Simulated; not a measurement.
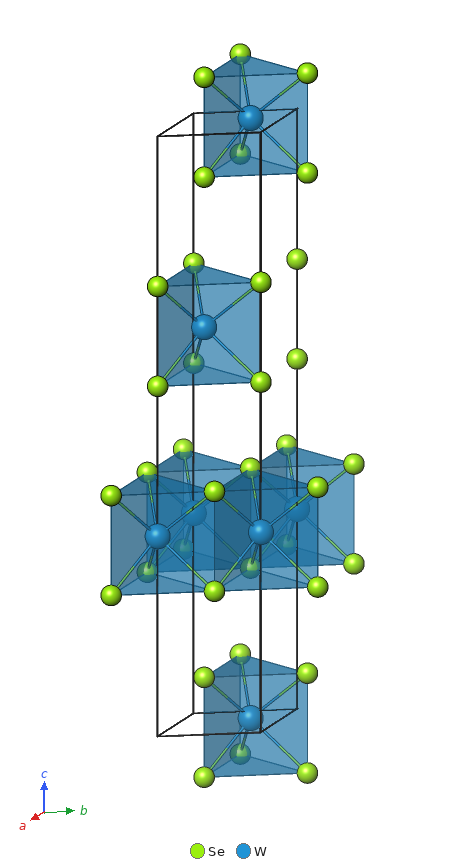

Polyhedral drawing of the structure, looking slightly off an axis. Thin lines show the conventional unit cell, with boundary atoms drawn in all their periodic places. A few atoms beyond the faces are included. Cell: a = 3.34 Å, b = 3.34 Å, c = 19.69 Å, α = 90.00°, β = 90.00°, γ = 120.00°.

The structure is a generated cell, made by putting these elements into a known structure type (the compound may or may not exist in this form); no relaxation was done. It went into a calculation with the program.

Give a description of the structure.

Answer. Chemical formula WSe2. Space group: R3m (No. 160). Lattice: rhombohedral (trigonal R). With Z = 3, the cell contains 3 W, 6 Se. The polyhedra are WSe6 trigonal prisms; they share edges. Around each Se lie three W in a trigonal pyramidal arrangement at about 2.5 Å. W is surrounded by six Se in a trigonal prismatic arrangement at about 2.5 Å. Not all metal-metal contacts are counted. The bonds build WSe2 layers parallel to (001).

Method used: unnamed code, DFT, PAW plane waves, PBE. It ran with 420 eV cutoff, k-points about 0.24 Å⁻¹ apart, cold smearing of 0.14 eV, no spin polarisation.

Is the electronic structure metallic or gapped?

Answer. A semiconductor at this level, with a gap of 0.97 eV on the k-mesh.

How are the electrons shared out in a Bader analysis?

Answer. W +1.10 e; Se -0.55 e.

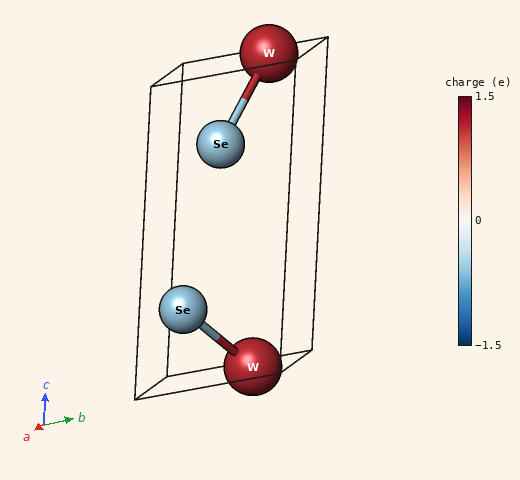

The atoms coloured by those charges. The run's cell of 3 atoms is drawn, so axes and origin can differ from the first picture.

Is this the optimised geometry for these settings?

Answer. No. The largest force is 0.54 eV/Å, on Se. The pressure is 2.3 GPa, so the cell would expand. The stress isn't hydrostatic: its largest component is 5.7 GPa in size.

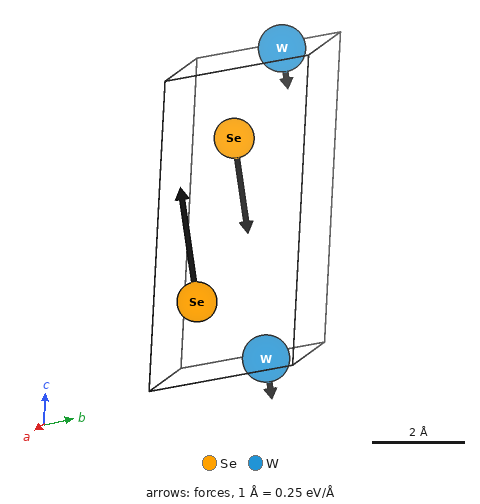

The forces as arrows. The run's cell of 3 atoms is drawn, so axes and origin can differ from the first picture.

Timing: the run behind this (3 atoms in its input) took 33 s on one thread (processor not recorded). The program was a development build.
